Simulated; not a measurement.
Run report: Ta$_{3}$Ge, geometry relaxation (part 1 of 2)

Ta$_{3}$Ge (Fm-3m, 4 atoms in the cell), computed with DFT PBE, scalar-relativistic, plane waves, PAW, no spin polarisation.

The structure was made by a generator, so it may or may not be a known phase.

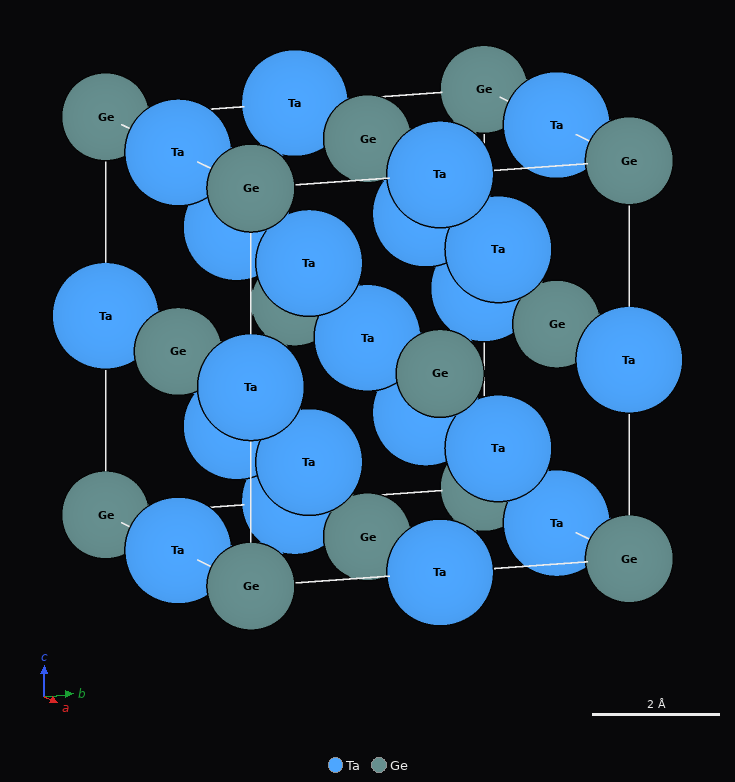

Figure 1. The input geometry (spheres-only view of the cell 4 times as large as that of the calculation, set on its symmetry axes, seen slightly off an axis).

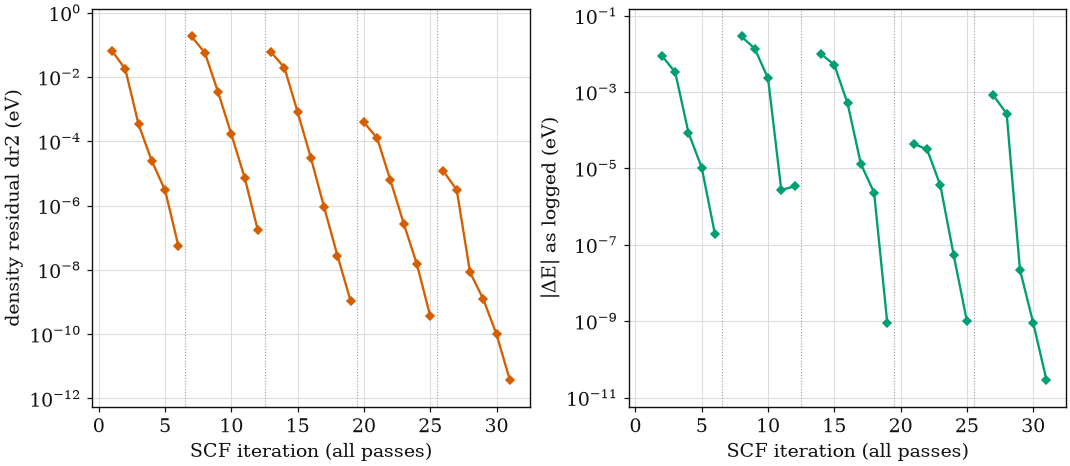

Figure 2. Convergence of the self-consistent field: density residual dr2 and size of the energy change against the SCF iteration. The dotted lines part the SCF passes of the relaxation: geometry steps, rejected trials and re-solves on a re-selected basis. The 5 passes take 6 to 7 iterations each, 31 in all.

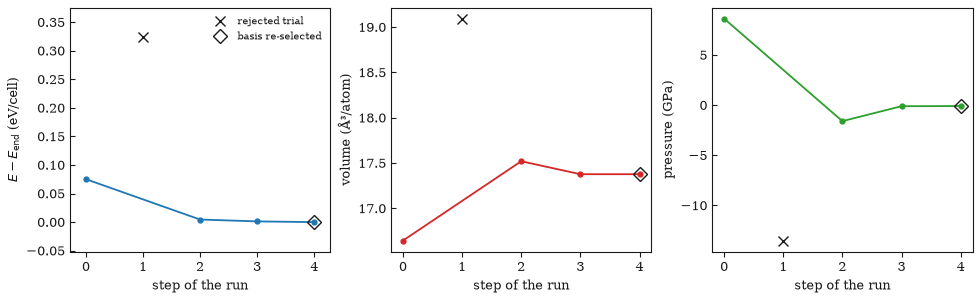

Figure 3. Progress of the relaxation, step by step (the first geometry is step 0 here and step 1 in the log).

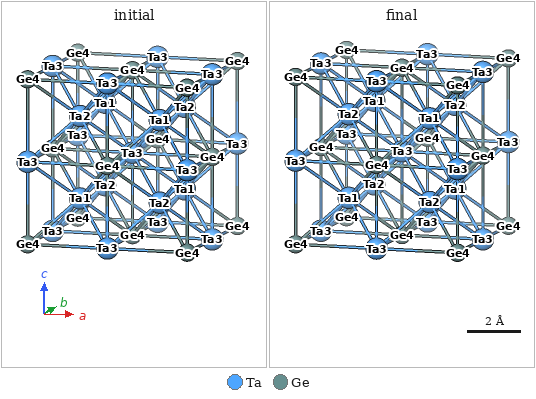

Figure 4. Before (left) and after (right) the relaxation, at one scale (ball-and-stick view of the cell 4 times as large as that of the calculation, set on its symmetry axes, seen slightly off an axis). The energy falls by 73.9 meV per cell of the calculation in 3 geometry steps. All forces vanish by symmetry, so only the cell relaxes. The pressure goes from 8.63 to −0.09 GPa. The line search rejected the trial step at point 1 (counted from 0) and went back. No atom moves by more than 0.005 Å relative to the cell. The volume changes by +4.4 %, with a = b = c 6.434 → 6.527 Å (+1.4 %). Among the contacts that change: Ta3–Ge4 3.217 → 3.263 Å, Ta1–Ta3 2.786 → 2.826 Å, Ta1–Ge4 2.786 → 2.826 Å. The space group stays Fm-3m (No. 225). A last SCF at the same geometry on a re-selected plane-wave basis shifts the energy by −1.3 meV per cell of the calculation. (Atoms are counted from 1 in the order of the input.)

The input and output of the run follow.

Input file
```yaml
crystal:
  lattice:
    - [0.0, 3.21687448, 3.21687448]
    - [3.21687448, 0.0, 3.21687448]
    - [3.21687448, 3.21687448, 0.0]
  atoms:
    - { symbol: Ta, position: [0.25, 0.25, 0.25] }
    - { symbol: Ta, position: [0.75, 0.75, 0.75] }
    - { symbol: Ta, position: [0.5, 0.5, 0.5] }
    - { symbol: Ge, position: [0.0, 0.0, 0.0] }
basis:
  ecutwfc: 420
kpoints:
  mp_grid: { grid: [6, 6, 6] }
hamiltonian:
  xc: pbe
scf:
  occupations: { method: gaussian, width: 0.1 }
  lower_state_search: "off"
output:
  forces: true
  stress: true
  eigenvalues: true
relax:
  adjacent_minimum: "off"
  f_tol: 0.04
  max_steps: 70
  cell: { stress_tol: 0.4 }
```

Launch command:
```bash
dft run input.yaml --threads 1 --pin off --max-ram 2560MiB --backend cpu --events-out ev --progress --plain --runs-dir out
```

The program's output
```
Engine: dft, aarch64-unknown-linux-gnu
Pseudopotentials: kind: paw
Pseudopotential: Ta, paw, valence charge 13, recommended cutoff 420 eV (normal), Ta.paw
Pseudopotential: Ge, paw, valence charge 14, recommended cutoff 420 eV (normal), Ge.paw
Functional definition: PBE
  parameter kappa = 0.804
  parameter beta = 0.06672455060314922
  exchange = pbe_x(kappa = kappa, mu = beta*pi^2/3)
  correlation = pbe_c(beta = beta)
Crystal: 4 atoms, lattice volume = 66.578 Å³
Basis set: ecut = 420 eV, 1291 PW (Γ), exchange–correlation on 64×64×64 points (8 copies of the dense FFT grid, shifted against one another)
Bands: 32, of which v1, the nominal top of the filled ones, is band 27 counted from 1 (26 counted from 0)
Symmetry: 48 space group operations
Space group: Fm-3m (ITA 225), of the structure as read, at distance tolerance 4.1e-5 Å
k-points: 16 of 216
Non-local potential: Ta, projectors of the file, l = 0: 3, l = 1: 2, l = 2: 2, l = 3: 1
Non-local potential: Ge, projectors of the file, l = 0: 2, l = 1: 2, l = 2: 3, l = 3: 1
PAW form: soft (Blöchl's): semilocal exchange-correlation on the pseudo side does not see the compensation charge
PAW one-centre angular grid: Ta, 590 points (default); XC on 64 Gauss nodes
PAW one-centre angular grid: Ge, 590 points (default); XC on 64 Gauss nodes
Initial density: superposition of atomic densities (neutral atoms: chi_scale 0, normalization atom), corrected by the library's trained network
Initial wavefunctions: pseudopotential atomic-orbital guess
Functional: x = pbe(κ = 0.804, μ = 0.2195149727645171), c = pbe(β = 0.06672455060314922)
SCF iter   1: F=—  HF=-34091.282523 eV  |F-HF|=—  |Δ(HF+E_count)|=         —  Δρ=7.86e-3  dr2=6.51e-2  ethr=1.77e-3  ⟨swp⟩=4.9  Hψ=2074  notcnv=0
preconditioner: auto → Kerker (q_TF=auto, 2.627 Å⁻¹)  [metal: Δε(μ)=0.096 eV  Ē_g=5.395 eV  σ=0.100 eV  W_gap=0.42  n_scr=14 (ndim 8)  ℏωp=19.8 eV  f_vac=0.000  D(μ)=3.53/eV (n_scr^D=26)]
SCF iter   2: F=—  HF=-34091.273610 eV  |F-HF|=—  |Δ(HF+E_count)|=   8.91e-3  Δρ=4.30e-3  dr2=1.77e-2  ethr=1.23e-4  ⟨swp⟩=1.1  Hψ=641  notcnv=0
SCF iter   3: F=—  HF=-34091.270321 eV  |F-HF|=—  |Δ(HF+E_count)|=   3.29e-3  Δρ=6.45e-4  dr2=3.37e-4  ethr=3.34e-5  ⟨swp⟩=2.0  Hψ=627  notcnv=0  defer=2
SCF iter   4: F=—  HF=-34091.270235 eV  |F-HF|=—  |Δ(HF+E_count)|=   8.62e-5  Δρ=2.26e-4  dr2=2.44e-5  ethr=6.36e-7  ⟨swp⟩=2.0  Hψ=731  notcnv=0  defer=2
SCF iter   5: F=—  HF=-34091.270224 eV  |F-HF|=—  |Δ(HF+E_count)|=   1.05e-5  Δρ=7.46e-5  dr2=3.01e-6  ethr=4.61e-8  ⟨swp⟩=2.0  Hψ=675  notcnv=0  defer=1
SCF iter   6: F=-34091.270224 eV  HF=-34091.270224 eV  |F-HF|=2.38e-8  |Δ(HF+E_count)|=   1.88e-7  Δρ=1.04e-5  dr2=5.66e-8  ethr=1.89e-10  ⟨swp⟩=6.9  Hψ=2289  notcnv=0
SCF 1 converged in 6 iterations: F = -34091.270224 eV  dr2 = 5.66e-8
  greatest PAW one-centre occupation: 1.000 electrons in one spin orbital (limit 2), on the Ta atom at site 2 (counted from 0), in its partial waves of l = 0
relax step   1: F+E_penalty+E_count = -34091.27022384 eV  Δ(F+E_penalty+E_count) = +0.000e0 eV  max|allowed force component| = 1.619e-17 eV/Å  Δτ_max = 0.0000 Å  P = +8.627 GPa  Ω = 66.578 Å³  (6 SCF iters, dr2 threshold 1.00e-7 eV, accepted)
Crystal: 4 atoms, lattice volume = 76.374 Å³
Basis set: ecut = 420 eV, 1459 PW (Γ), exchange–correlation on 64×64×64 points (8 copies of the dense FFT grid, shifted against one another)
Initial density: handed on by an earlier stage of this run
Initial wavefunctions: those handed on with the density
iter 1 solved again at ethr=3.46e-4 eV; its pass at ethr=3.10e-3 eV (dr2=1.84e-1 eV) is discarded
SCF iter   1: F=—  HF=-34091.066156 eV  |F-HF|=—  |Δ(HF+E_count)|=         —  Δρ=1.01e-2  dr2=1.83e-1  ethr=3.46e-4  ⟨swp⟩=1.0  Hψ=3054  notcnv=0
preconditioner: auto → Kerker (q_TF=auto, 2.567 Å⁻¹)  [metal: Δε(μ)=0.022 eV  Ē_g=4.836 eV  σ=0.100 eV  W_gap=0.12  n_scr=14 (ndim 8)  ℏωp=18.5 eV  f_vac=0.000  D(μ)=5.36/eV (n_scr^D=58)]
SCF iter   2: F=—  HF=-34091.037519 eV  |F-HF|=—  |Δ(HF+E_count)|=   2.86e-2  Δρ=5.83e-3  dr2=5.72e-2  ethr=3.46e-4  ⟨swp⟩=1.9  Hψ=557  notcnv=0
SCF iter   3: F=—  HF=-34091.023805 eV  |F-HF|=—  |Δ(HF+E_count)|=   1.37e-2  Δρ=1.78e-3  dr2=3.37e-3  ethr=1.08e-4  ⟨swp⟩=2.0  Hψ=748  notcnv=0
SCF iter   4: F=—  HF=-34091.021502 eV  |F-HF|=—  |Δ(HF+E_count)|=   2.30e-3  Δρ=4.61e-4  dr2=1.66e-4  ethr=6.36e-6  ⟨swp⟩=2.0  Hψ=736  notcnv=0
SCF iter   5: F=—  HF=-34091.021499 eV  |F-HF|=—  |Δ(HF+E_count)|=   2.76e-6  Δρ=9.37e-5  dr2=7.45e-6  ethr=3.14e-7  ⟨swp⟩=2.0  Hψ=736  notcnv=0
SCF iter   6: F=-34091.021496 eV  HF=-34091.021496 eV  |F-HF|=3.08e-8  |Δ(HF+E_count)|=   3.37e-6  Δρ=1.72e-5  dr2=1.70e-7  ethr=7.55e-10  ⟨swp⟩=4.5  Hψ=2430  notcnv=0
SCF 2 converged in 6 iterations: F = -34091.021496 eV  dr2 = 1.70e-7
  greatest PAW one-centre occupation: 0.999 electrons in one spin orbital (limit 2), on the Ta atom at site 2 (counted from 0), in its partial waves of l = 0
relax step   2: F+E_penalty+E_count = -34091.02149587 eV  Δ(F+E_penalty+E_count) = +2.487e-1 eV  max|allowed force component| = 4.626e-17 eV/Å  Δτ_max = 0.0000 Å  P = -13.513 GPa  Ω = 76.374 Å³  energy of the carried Pulay correction = -3.427e-3 eV  (6 SCF iters, dr2 threshold 4.00e-7 eV, rejected (line search))
Crystal: 4 atoms, lattice volume = 70.080 Å³
Basis set: ecut = 420 eV, 1363 PW (Γ), exchange–correlation on 64×64×64 points (8 copies of the dense FFT grid, shifted against one another)
iter 1 solved again at ethr=1.15e-4 eV; its pass at ethr=3.10e-3 eV (dr2=6.10e-2 eV) is discarded
SCF iter   1: F=—  HF=-34091.356437 eV  |F-HF|=—  |Δ(HF+E_count)|=         —  Δρ=6.25e-3  dr2=5.90e-2  ethr=1.15e-4  ⟨swp⟩=1.0  Hψ=2672  notcnv=0
preconditioner: auto → Kerker (q_TF=auto, 2.604 Å⁻¹)  [metal: Δε(μ)=0.104 eV  Ē_g=5.140 eV  σ=0.100 eV  W_gap=0.44  n_scr=14 (ndim 8)  ℏωp=19.3 eV  f_vac=0.000  D(μ)=3.81/eV (n_scr^D=26)]
SCF iter   2: F=—  HF=-34091.346509 eV  |F-HF|=—  |Δ(HF+E_count)|=   9.93e-3  Δρ=3.71e-3  dr2=1.98e-2  ethr=1.11e-4  ⟨swp⟩=1.9  Hψ=545  notcnv=0
SCF iter   3: F=—  HF=-34091.341346 eV  |F-HF|=—  |Δ(HF+E_count)|=   5.16e-3  Δρ=8.85e-4  dr2=8.08e-4  ethr=3.74e-5  ⟨swp⟩=2.0  Hψ=744  notcnv=0
SCF iter   4: F=—  HF=-34091.340839 eV  |F-HF|=—  |Δ(HF+E_count)|=   5.08e-4  Δρ=2.06e-4  dr2=3.04e-5  ethr=1.53e-6  ⟨swp⟩=2.0  Hψ=733  notcnv=0
SCF iter   5: F=—  HF=-34091.340852 eV  |F-HF|=—  |Δ(HF+E_count)|=   1.32e-5  Δρ=3.40e-5  dr2=8.77e-7  ethr=5.74e-8  ⟨swp⟩=2.0  Hψ=744  notcnv=0
SCF iter   6: F=—  HF=-34091.340854 eV  |F-HF|=—  |Δ(HF+E_count)|=   2.33e-6  Δρ=7.73e-6  dr2=2.79e-8  ethr=1.65e-9  ⟨swp⟩=2.0  Hψ=740  notcnv=0
SCF iter   7: F=-34091.340854 eV  HF=-34091.340854 eV  |F-HF|=2.98e-10  |Δ(HF+E_count)|=  8.73e-10  Δρ=1.36e-6  dr2=1.06e-9  ethr=4.83e-12  ⟨swp⟩=5.2  Hψ=2076  notcnv=0
SCF 3 converged in 7 iterations: F = -34091.340854 eV  dr2 = 1.06e-9
relax step   3: F+E_penalty+E_count = -34091.34085421 eV  Δ(F+E_penalty+E_count) = -7.063e-2 eV  max|allowed force component| = 5.089e-17 eV/Å  Δτ_max = 0.0000 Å  P = -1.598 GPa  Ω = 70.080 Å³  energy of the carried Pulay correction = -1.281e-3 eV  (7 SCF iters, accepted)
Crystal: 4 atoms, lattice volume = 69.509 Å³
iter 1 solved again at ethr=7.02e-7 eV; its pass at ethr=3.10e-3 eV (dr2=3.72e-4 eV) is discarded
```

Timing: the PBE cell relaxation behind this (4 atoms in its input) needed 11 s of wall time on one thread of Arm Neoverse V2, with a peak memory of 0.35 GiB. The host was shared with other jobs. The program was a development build.
